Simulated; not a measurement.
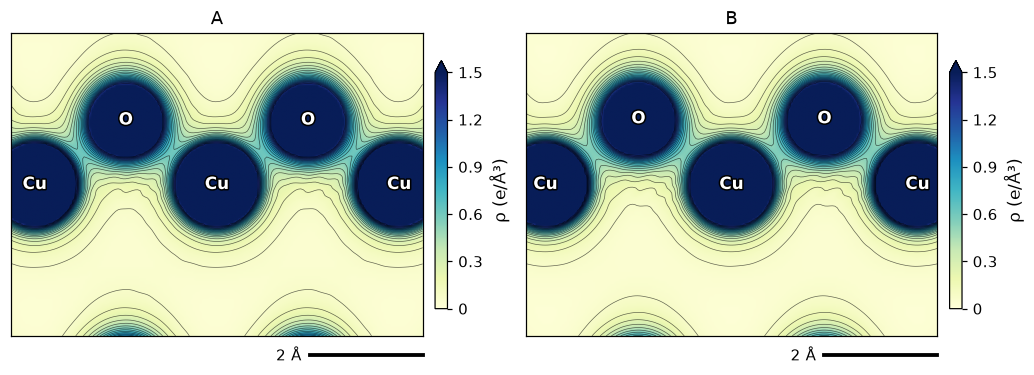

CuO. The valence charge density (pseudo) of two cells that differ in size, on the (011̄) plane of each (indices in the axes of the calculation cell), at one length scale and on one colour scale: B has 12.6 Å³ an atom and A 11.8.

Level of theory: Kohn-Sham DFT of a periodic cell, PBE, built-in PAW.

The density is the valence pseudo-density of a PAW calculation; it isn't the true density close to the nuclei.

What changes from the larger cell to the smaller?

Answer. From the larger cell to the smaller, the shortest Cu–O contact goes from 2.02 to 1.97 Å, and the density at its midpoint from 0.55 to 0.61 e/Å³; the pressure goes from −10 to −3.0 GPa.

Time and hardware: two timed runs behind this (PBE single point; inputs of 2 atoms) took 1.6 s of wall time each, on 2 threads of Intel Xeon Platinum 8488C (Sapphire Rapids). The hosts were shared with other jobs. The program was a development build.
